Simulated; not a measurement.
**CsI: single-point calculation**

System: CsI (Pm-3m, 2 atoms in the cell).
Method: DFT, r2SCAN, dispersion d4, plane waves, PAW, spin-orbit coupling.

The structure was built on a prototype by a generator; it need not be a known phase.

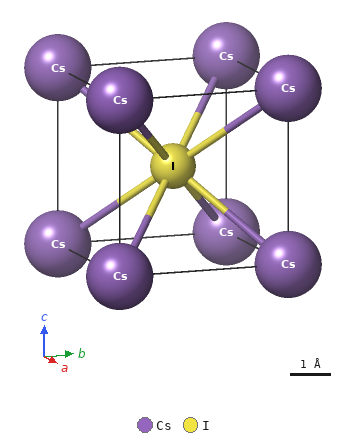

Fig. 1: The structure as given in the input (ball-and-stick view of the cell of the calculation, seen slightly off an axis). Near neighbours in the crystal (not all of them lie inside the picture): Cs has 8 I at 3.95 Å; I has 8 Cs at 3.95 Å.

**Input file**
```yaml
crystal:
  lattice:
    - [4.5667002916, 0.0, 0.0]
    - [0.0, 4.5667002916, 0.0]
    - [0.0, 0.0, 4.5667002916]
  atoms:
    - { symbol: Cs, position: [0.0, 0.0, 0.0] }
    - { symbol: I, position: [0.5, 0.5, 0.5] }
basis:
  ecutwfc: 500
  ecutrho_ratio: 4
kpoints:
  mp_grid: { grid: [6, 6, 6] }
hamiltonian:
  xc: r2scan
  dispersion: d4
scf:
  occupations: { method: gaussian, width: 0.05 }
  mixing: { preconditioner: ldos }
output:
  forces: true
  stress: true
  write_density: true
  write_potential: true
  elf: true
  volumetric_format: npy
magnetization:
  noncollinear: true
  spin_orbit: true
accuracy: low
```

Command:
```bash
dft run input.yaml --threads 4 --pin off --max-ram 9216MiB --backend cpu --events-out ev --progress --plain --runs-dir out
```

**Log**
```
settings of this run that can trade accuracy for cost: accuracy: low. Do not mix this run's numbers with those of runs without the same settings; the input reference describes each key
Engine: dft, aarch64-unknown-linux-gnu
Pseudopotentials: kind: paw_fr
Pseudopotential: Cs, paw_fr, valence charge 9, recommended cutoff 500 eV (meta_gga), Cs.paw#standard-fr
Pseudopotential: I, paw_fr, valence charge 17, recommended cutoff 500 eV (meta_gga), I.paw#standard-fr
Functional definition: r2SCAN
  parameter k0 = 0.174
  parameter k1 = 0.065
  parameter a1 = 4.9479
  exchange = r2scan_x(k0 = k0, k1 = k1, a1 = a1)
  correlation = r2scan_c
non-collinear run that drives no moment, with spin-orbit: no starting moment large enough to seed its density (crystal.atoms[].spin), no starting occupations that ask for one, no magnetisation constraint and no magnetic field, so the semilocal B_xc is pinned to zero
Crystal: 2 atoms, lattice volume = 95.237 Å³
Basis set: ecut = 500 eV, 2469 PW (Γ), exchange–correlation on 108×108×108 points (27 copies of the dense FFT grid, shifted against one another)
Bands: 34, of which v1, the nominal top of the filled ones, is band 26 counted from 1 (25 counted from 0)
Symmetry: 48 space group operations + 48 with time reversal
Magnetic group: BNS 221.93 (UNI 1595), of the structure as read, at distance tolerance 4.6e-5 Å
k-points: 20 of 216
Projection manifold: j_resolved (fully-relativistic pseudo-atomic orbitals)
Non-local potential: Cs, projectors of the file, l = 0: 3, l = 1: 4, l = 2: 4, l = 3: 4
Non-local potential: I, projectors of the file, l = 0: 2, l = 1: 4, l = 2: 4, l = 3: 4
PAW form: soft (Blöchl's): semilocal exchange-correlation on the pseudo side does not see the compensation charge
PAW frozen core: Cs, regenerated for the run's functional (the file was generated under x = pbe(κ = 0.804, μ = 0.2195149727645171), c = pbe(β = 0.06672455060314922))
PAW frozen core: I, regenerated for the run's functional (the file was generated under x = pbe(κ = 0.804, μ = 0.2195149727645171), c = pbe(β = 0.06672455060314922))
PAW one-centre angular grid: Cs, 302 points (default); XC on 160 Gauss nodes
PAW one-centre angular grid: I, 590 points (default); XC on 283 of its mesh's 2799 points in the sphere
Initial density: superposition of atomic densities (chi_scale 0.1, normalization cell, long waves kept (reshape's long-wave potential 0.00 eV rms))
Initial wavefunctions: pseudopotential atomic-orbital guess
Functional: x = r2scan, c = r2scan; τ floored in thin density (d = 2e-4 eV/Å³)
spin=Noncollinear: LDOS preconditioning applied to the charge; magnetization (m_x, m_y, m_z) channels mix plain (no charge-response kernel on spin).
SCF iter   1: F=—  HF=-13193.738390 eV  |F-HF|=—  |Δ(HF+E_count)|=         —  Δρ=3.25e-2  dr2=2.42e0  dr2_τ=1.57e-3  dr2_m=0.00e0 (ungated)  ethr=3.10e-3  |M|=0.00e0 ∫|m|=0.00e0 μB  |m|>n=0.0e0 m-floor=0.0e0 τ_xc=0.0e0  β_m=0.30  ⟨swp⟩=11.8  Hψ=2358  notcnv=0  defer=2
SCF iter   2: F=—  HF=-13192.888524 eV  |F-HF|=—  |Δ(HF+E_count)|=   8.50e-1  Δρ=1.40e-2  dr2=3.53e-1  dr2_τ=2.89e-4  dr2_m=0.00e0 (ungated)  ethr=3.10e-3  |M|=0.00e0 ∫|m|=0.00e0 μB  |m|>n=0.0e0 m-floor=0.0e0 τ_xc=0.0e0  β_m=0.39  ⟨swp⟩=4.5  Hψ=822  notcnv=0  defer=52
SCF iter   3: F=—  HF=-13192.774256 eV  |F-HF|=—  |Δ(HF+E_count)|=   1.14e-1  Δρ=4.29e-3  dr2=1.35e-2  dr2_τ=6.50e-5  dr2_m=0.00e0 (ungated)  ethr=1.36e-3  |M|=0.00e0 ∫|m|=0.00e0 μB  |m|>n=0.0e0 m-floor=0.0e0 τ_xc=0.0e0  β_m=0.60  ⟨swp⟩=4.7  Hψ=760  notcnv=0  defer=52
SCF iter   4: F=—  HF=-13192.783581 eV  |F-HF|=—  |Δ(HF+E_count)|=   9.32e-3  Δρ=7.38e-4  dr2=5.61e-4  dr2_τ=2.56e-6  dr2_m=0.00e0 (ungated)  ethr=5.20e-5  |M|=0.00e0 ∫|m|=0.00e0 μB  |m|>n=0.0e0 m-floor=0.0e0 τ_xc=0.0e0  β_m=0.71  ⟨swp⟩=2.1  Hψ=634  notcnv=0  defer=52
SCF iter   5: F=—  HF=-13192.783905 eV  |F-HF|=—  |Δ(HF+E_count)|=   3.24e-4  Δρ=1.53e-4  dr2=8.36e-6  dr2_τ=2.70e-7  dr2_m=0.00e0 (ungated)  ethr=2.16e-6  |M|=0.00e0 ∫|m|=0.00e0 μB  |m|>n=0.0e0 m-floor=0.0e0 τ_xc=0.0e0  β_m=0.74  ⟨swp⟩=2.0  Hψ=457  notcnv=0  defer=52
SCF iter   6: F=—  HF=-13192.783919 eV  |F-HF|=—  |Δ(HF+E_count)|=   1.47e-5  Δρ=1.85e-5  dr2=3.07e-7  dr2_τ=5.42e-9  dr2_m=0.00e0 (ungated)  ethr=3.21e-8  |M|=0.00e0 ∫|m|=0.00e0 μB  |m|>n=0.0e0 m-floor=0.0e0 τ_xc=0.0e0  β_m=0.76  ⟨swp⟩=2.6  Hψ=607  notcnv=0  defer=52
SCF iter   7: F=-13192.783919 eV  HF=-13192.783919 eV  |F-HF|=2.98e-9  |Δ(HF+E_count)|=  1.46e-10  Δρ=2.87e-6  dr2=9.92e-9  dr2_τ=8.27e-11  dr2_m=0.00e0 (ungated)  ethr=3.85e-10  |M|=0.00e0 ∫|m|=0.00e0 μB  |m|>n=0.0e0 m-floor=0.0e0 τ_xc=0.0e0  ⟨swp⟩=19.3  Hψ=2966  notcnv=0
SCF 1 converged in 7 iterations: F = -13192.783919 eV  dr2 = 9.92e-9
  greatest PAW one-centre occupation: 0.998 electrons in one spin orbital (limit 2), on the I atom at site 1 (counted from 0), in its partial waves of l = 2
```

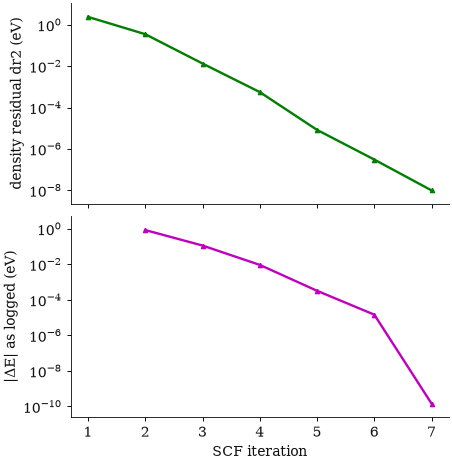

Fig. 2: Convergence of the self-consistent field: density residual dr2 and size of the energy change against the SCF iteration. The residual falls at every step.

```
SCF converged after 7 iterations
Magnetization: |M| = 0.0000 μB,  M = (+0.0000, +0.0000, +0.0000) μB
Absolute magnetization: 0.0000 μB (∫|m|)
  site 0: m = (+0.0000, +0.0000, +0.0000) μB, |m| = 0.0000 μB  (R = 1.63 Å)
  site 1: m = (+0.0000, +0.0000, +0.0000) μB, |m| = 0.0000 μB  (R = 1.63 Å)
Free energy (F): -13192.783919 eV
Harris-Foulkes:  -13192.783919 eV  (|F-HF|=2.98e-9)
Internal energy: -13192.783919 eV  (E = F + TS)
E sigma→0 (E₀):  -13192.783919 eV
Fermi energy:    6.106169 eV
--- Per-component energies (eV) ---
  E_band       = -453.412507
  E_kinetic    = 332.022985
  E_local      = -2447.886879  (includes V_loc(G=0)·N_el)
  E_nonlocal   = -60.018171
  E_hartree    = 1217.807293
  E_xc         = -284.378023
  E_vxc        = -278.525265  (∫ρ·V_xc dr)
  E_paw        = -9908.343867  (= ΣΔE_a)
  E_vpaw       = -449.512672  (= ΣTr[D̂ρ^β])
  E_aug_tail   = -0.000033  (compensation charges beyond the density's cutoff)
  E_vtau       = 14.888200  (kinetic-family band-sum trace: ∫τ·v_τ [+ j·A + Jᵃ·Aᵃ] dr)
  E_ewald      = -2041.989978
  E_disp       = -0.132553  (pairwise vdW)
  E_core_change = 0.135307  (= ΣΔE_core)
  E_smearing   = -0.000000  (= −TS)
  E_closure    = 0.000000  (closes the sum)
  Σ components = -13192.783919   (vs F -13192.783919, Δ=0.00e0)
--- Forces (eV/Å), atoms counted from 1 ---
  atom   1  Cs    -0.00000000    -0.00000000    -0.00000000
  atom   2  I      0.00000000     0.00000000     0.00000000
  max |Σ_I F_I| component: 5.25e-29 eV/Å
--- Stress (GPa, compression-positive) ---
        0.146778       0.000000       0.000000
        0.000000       0.146778       0.000000
        0.000000       0.000000       0.146778
  P = ⅓ Tr σ = 0.1468 GPa (1.468 kbar)
--- Band table (eV; the first three rows and the last of 20) ---
  k-point 0: bands = ["-41.0310", "-41.0310", "-41.0310", "-41.0310", "-39.3200", "-39.3200", "-39.3187", "-39.3187", "-39.3187", "-39.3187", "-17.2318", "-17.2318", "-7.2608", "-7.2608", "-4.7213", "-4.7213", "-3.1043", "-3.1043", "-3.1043", "-3.1043", "2.8760", "2.8760", "3.9159", "3.9159", "3.9159", "3.9159", "8.2961", "8.2961", "8.3007", "8.3007", "8.3007", "8.3007", "12.0806", "12.0806"]
  k-point 1: bands = ["-41.0310", "-41.0310", "-41.0310", "-41.0310", "-39.3200", "-39.3200", "-39.3187", "-39.3187", "-39.3187", "-39.3187", "-17.2253", "-17.2253", "-7.2652", "-7.2652", "-4.7187", "-4.7187", "-3.1279", "-3.1279", "-3.0862", "-3.0862", "2.6988", "2.6988", "3.6066", "3.6066", "3.8735", "3.8735", "8.4703", "8.4703", "8.7788", "8.7788", "9.0076", "9.0076", "11.9751", "11.9751"]
  k-point 2: bands = ["-41.0310", "-41.0310", "-41.0310", "-41.0310", "-39.3200", "-39.3200", "-39.3187", "-39.3187", "-39.3186", "-39.3186", "-17.2121", "-17.2121", "-7.2767", "-7.2767", "-4.7108", "-4.7108", "-3.1646", "-3.1646", "-3.0494", "-3.0494", "2.2286", "2.2286", "3.3064", "3.3064", "3.7861", "3.7861", "8.9379", "8.9379", "9.9675", "9.9675", "10.3350", "10.3350", "11.7042", "11.7042"]
  k-point 19: bands = ["-41.0309", "-41.0309", "-41.0309", "-41.0309", "-39.3201", "-39.3201", "-39.3185", "-39.3185", "-39.3185", "-39.3185", "-17.1599", "-17.1599", "-6.9660", "-6.9660", "-4.9281", "-4.9281", "-3.3784", "-3.3784", "-3.3784", "-3.3784", "1.8337", "1.8337", "2.5971", "2.5971", "2.5971", "2.5971", "11.1482", "11.1482", "11.5667", "11.5667", "11.5667", "11.5667", "11.9706", "11.9706"]
settings of this run that can trade accuracy for cost: accuracy: low. Do not mix this run's numbers with those of runs without the same settings; the input reference describes each key
```

**File rho_z.tsv**
```
# z_ang	rho[e/angstrom^3]	m_x[e/angstrom^3]	m_y[e/angstrom^3]	m_z[e/angstrom^3]	m_norm[e/angstrom^3]
# format = dft-planar-average/11
# lattice	4.566700292	0.000000000	0.000000000
# lattice	0.000000000	4.566700292	0.000000000
# lattice	0.000000000	0.000000000	4.566700292
# sites	2
# site	55	0.000000000	0.000000000	0.000000000
# site	53	2.283350146	2.283350146	2.283350146
0.000000	2.154613e-1	0.000000e0	0.000000e0	0.000000e0	0.000000e0
0.126853	2.159164e-1	0.000000e0	0.000000e0	0.000000e0	0.000000e0
0.253706	2.162809e-1	0.000000e0	0.000000e0	0.000000e0	0.000000e0
0.380558	2.135941e-1	0.000000e0	0.000000e0	0.000000e0	0.000000e0
0.507411	2.044361e-1	0.000000e0	0.000000e0	0.000000e0	0.000000e0
0.634264	1.872527e-1	0.000000e0	0.000000e0	0.000000e0	0.000000e0
0.761117	1.644727e-1	0.000000e0	0.000000e0	0.000000e0	0.000000e0
0.887970	1.418593e-1	0.000000e0	0.000000e0	0.000000e0	0.000000e0
1.014822	1.256003e-1	0.000000e0	0.000000e0	0.000000e0	0.000000e0
1.141675	1.198413e-1	0.000000e0	0.000000e0	0.000000e0	0.000000e0
1.268528	1.257535e-1	0.000000e0	0.000000e0	0.000000e0	0.000000e0
1.395381	1.426389e-1	0.000000e0	0.000000e0	0.000000e0	0.000000e0
1.522233	1.692195e-1	0.000000e0	0.000000e0	0.000000e0	0.000000e0
1.649086	2.183405e-1	0.000000e0	0.000000e0	0.000000e0	0.000000e0
1.775939	3.171212e-1	0.000000e0	0.000000e0	0.000000e0	0.000000e0
1.902792	4.669767e-1	0.000000e0	0.000000e0	0.000000e0	0.000000e0
2.029645	6.286560e-1	0.000000e0	0.000000e0	0.000000e0	0.000000e0
2.156497	7.505981e-1	0.000000e0	0.000000e0	0.000000e0	0.000000e0
2.283350	7.954940e-1	0.000000e0	0.000000e0	0.000000e0	0.000000e0
2.410203	7.505981e-1	0.000000e0	0.000000e0	0.000000e0	0.000000e0
2.537056	6.286560e-1	0.000000e0	0.000000e0	0.000000e0	0.000000e0
2.663909	4.669767e-1	0.000000e0	0.000000e0	0.000000e0	0.000000e0
2.790761	3.171212e-1	0.000000e0	0.000000e0	0.000000e0	0.000000e0
2.917614	2.183405e-1	0.000000e0	0.000000e0	0.000000e0	0.000000e0
3.044467	1.692195e-1	0.000000e0	0.000000e0	0.000000e0	0.000000e0
3.171320	1.426389e-1	0.000000e0	0.000000e0	0.000000e0	0.000000e0
3.298172	1.257535e-1	0.000000e0	0.000000e0	0.000000e0	0.000000e0
3.425025	1.198413e-1	0.000000e0	0.000000e0	0.000000e0	0.000000e0
3.551878	1.256003e-1	0.000000e0	0.000000e0	0.000000e0	0.000000e0
3.678731	1.418593e-1	0.000000e0	0.000000e0	0.000000e0	0.000000e0
3.805584	1.644727e-1	0.000000e0	0.000000e0	0.000000e0	0.000000e0
3.932436	1.872527e-1	0.000000e0	0.000000e0	0.000000e0	0.000000e0
4.059289	2.044361e-1	0.000000e0	0.000000e0	0.000000e0	0.000000e0
4.186142	2.135941e-1	0.000000e0	0.000000e0	0.000000e0	0.000000e0
4.312995	2.162809e-1	0.000000e0	0.000000e0	0.000000e0	0.000000e0
4.439848	2.159164e-1	0.000000e0	0.000000e0	0.000000e0	0.000000e0
```

**Summary**

```csv
quantity,value
outcome,converged
space group (tolerance 0.01 Å),Pm-3m (221)
electrons treated,26
free energy,−13192.7839 eV
Fermi energy,6.106 eV
gap on the k-point mesh,4.38 eV
net moment of the cell,0.00 μB
integrated absolute moment,0.00 μB
pressure,0.15 GPa
largest force (length of the vector),under 0.001 eV/Å
hardware,"4 threads of Arm Neoverse V1, 24 GiB of memory available, shared host"
wall time,11 s (CPU time 42 s)
peak memory,0.87 GiB
```

**Remarks**

Settings chosen away from the usual ones: accuracy = "low", hamiltonian.dispersion = "d4", scf.mixing.preconditioner = "ldos". These settings are looser than, or depart from, a standard set-up, so the numbers are not reference values for this system. The input asks for low accuracy.
